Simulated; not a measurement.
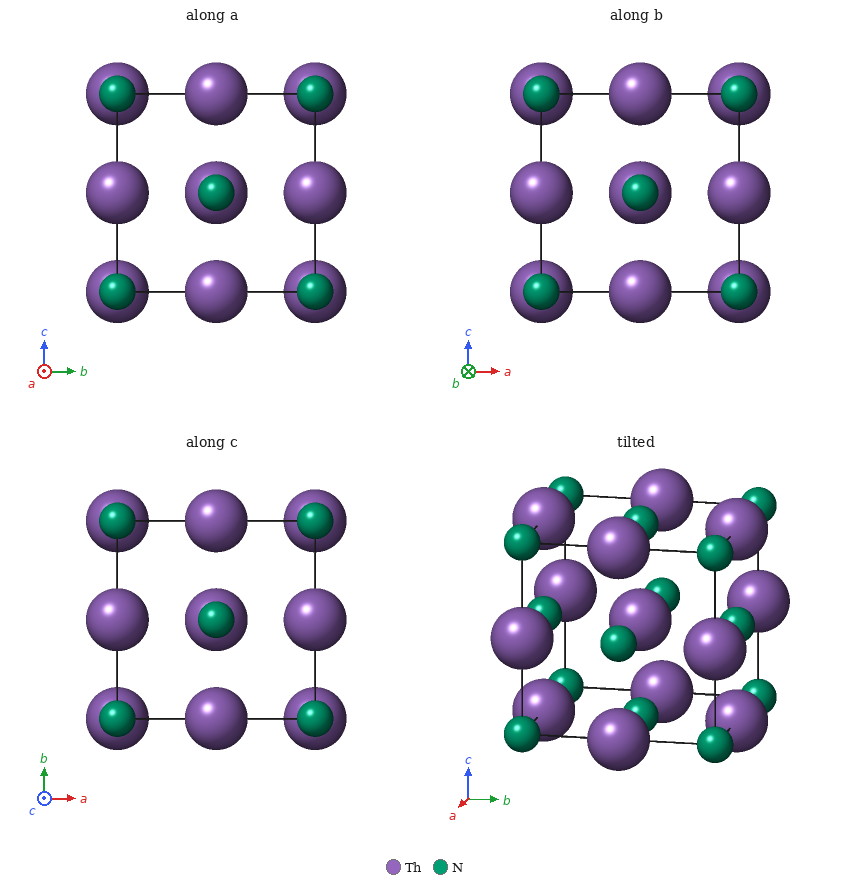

The figure gives a spheres-only picture of the atoms, viewed along the a axis, along the b axis, along the c axis and slightly off an axis. The lines enclose the conventional unit cell; boundary atoms appear with their images.

Lattice parameters: a = 5.1692 Å, b = 5.1692 Å, c = 5.1692 Å, α = 90.000°, β = 90.000°, γ = 90.000°.

Record the structure as a CIF in P1 with every atom of the cell.

```cif
data_structure
_symmetry_space_group_name_H-M 'P 1'
_symmetry_Int_Tables_number 1
_cell_length_a 5.1692
_cell_length_b 5.1692
_cell_length_c 5.1692
_cell_angle_alpha 90.000
_cell_angle_beta 90.000
_cell_angle_gamma 90.000
_cell_volume 138.13
loop_
_atom_site_label
_atom_site_type_symbol
_atom_site_fract_x
_atom_site_fract_y
_atom_site_fract_z
_atom_site_occupancy
Th1 Th 0.5000 0.0000 0.0000 1
N1 N 0.0000 0.0000 0.0000 1
Th2 Th 0.5000 0.5000 0.5000 1
N2 N 0.0000 0.5000 0.5000 1
Th3 Th 0.0000 0.0000 0.5000 1
N3 N 0.5000 0.0000 0.5000 1
Th4 Th 0.0000 0.5000 0.0000 1
N4 N 0.5000 0.5000 0.0000 1
```

The initial geometry was a structure type known for this compound. The cell was then set to another volume. A calculation with the program used it as input.

A run of the r2SCAN single point behind this (2 atoms in its input) took 5.6 s on 2 threads (processor not recorded). Launch command: `dft run input.yaml --threads 2 --pin off --max-ram 2662MiB --backend cpu --events-out ev --progress --plain --runs-dir out`. The program was a development build.
